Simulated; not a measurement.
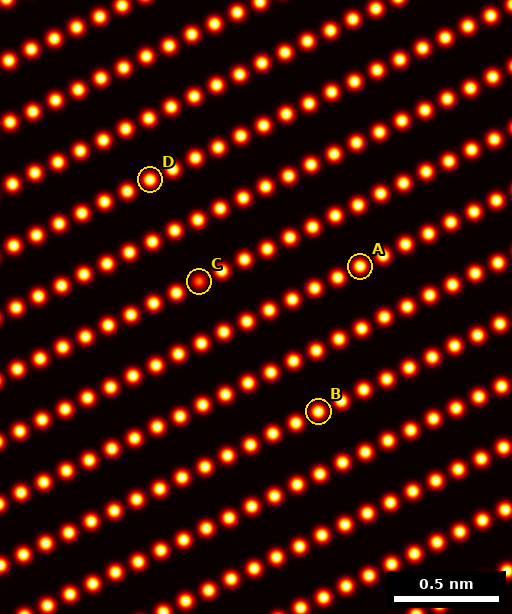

Dark-field STEM-like image of InP (P2_13, No. 198) along [210]. Simulated incoherent Z contrast: every atom adds Z^1.7 spread by a probe of 0.55 Å full width; channelling and multiple scattering are left out.

The sample is 2 repeats (24.3 Å) thick. One point defect was put into the perfect crystal, without relaxing the atoms around it. Brightness is counted from the darkest point of the image. Host structure: the end point of a relaxation (final pressure about 5 GPa) with the program, DFT, PAW plane waves, pbe; the starting structure was generated, so it need not be a known form of this composition.

Which ringed column holds the defect, and does it scatter more or less than its equals?

C; it scatters less. The column holds 4 atoms (In + P) through the sample, and one In atom is missing, so its peak drops to about 55 % of that of its equals.

Time and hardware: the run behind this (8 atoms in its input) needed 1.7 min of wall time on 2 threads (processor not recorded). Command: `dft run input.yaml --threads 2 --pin off --max-ram 2560MiB --backend cpu --events-out ev --progress --plain --runs-dir out`. The program was a development build.
